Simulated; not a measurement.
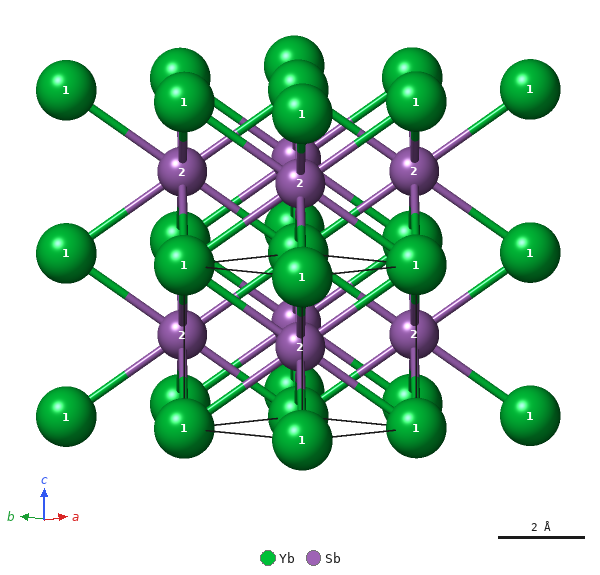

This is crystalline YbSb (built on the CsCl type). The picture is a ball-and-stick view of the cell of the calculation, repeated 2 × 2 × 2 with one cell outlined, seen from a free direction.

Method: DFT PBE, scalar-relativistic, plane waves, PAW. Settings: plane-wave cutoff 420 eV; k-point mesh 10 × 10 × 10; occupations gaussian; smearing width 0.05 eV; collinear spin.

The variant: The cell is strained by +1.5 % along [1 0 1], −1.5 % along [1 0 −1], none along the third axis (volume 0.0 %), the atoms keeping their fractional coordinates. No relaxation follows.

The input:
```yaml
crystal:
  lattice:
    - [3.825188544, 0.0, 0.0573778282]
    - [0.0, 3.825188544, 0.0]
    - [0.0573778282, 0.0, 3.825188544]
  atoms:
    - { symbol: Yb, position: [0.0, 0.0, 0.0], spin: 0.05 }
    - { symbol: Sb, position: [0.5, 0.5, 0.5] }
basis:
  ecutwfc: 420
  ecutrho_ratio: 4
kpoints:
  mp_grid: { grid: [10, 10, 10] }
hamiltonian:
  xc: pbe
scf:
  occupations: { method: gaussian, width: 0.05 }
output:
  forces: true
  stress: true
  eigenvalues: true
  populations: true
magnetization:
  spin_polarized: true
```

Run as
```bash
dft run input.yaml --threads 2 --pin off --max-ram 2662MiB --backend cpu --events-out ev --progress --plain --runs-dir out
```

Q: What is the effect?

A: The energy changes by less than 1 meV per atom. Pressure: 0.0 GPa before, 0.0 GPa after. The principal stresses (compression positive) are −0.1 GPa along [1 0 −1] and 0.1 GPa across it. All forces vanish by symmetry. Some distances before and after: Sb–Yb 3.313 → 3.280 to 3.346 Å. The space group (tolerance 0.01 Å) goes from Pm-3m (No. 221) to Cmmm (No. 65).

Drawn alike, the variant:

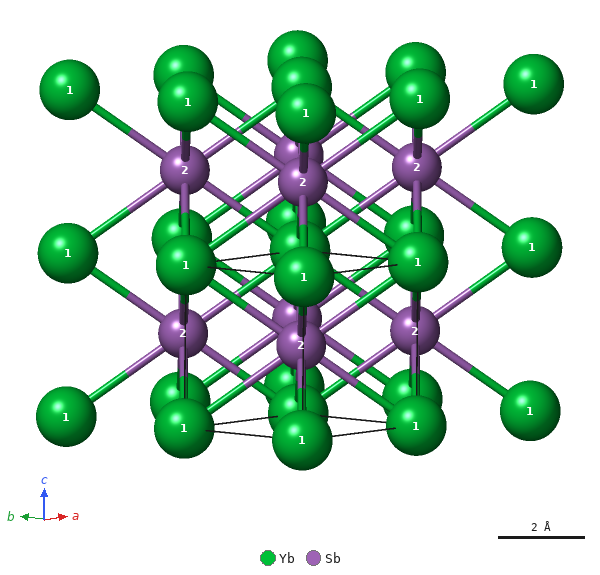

Limits of the set-up: 4f states are treated without a Hubbard U.

Timing: of two timed runs behind this (PBE single point; inputs of 2 atoms), the shorter needed 5.8 s of wall time and the longer 14 s, on 2 threads of Intel Xeon 6975P-C (Granite Rapids). The hosts were shared, and the program was a development build.
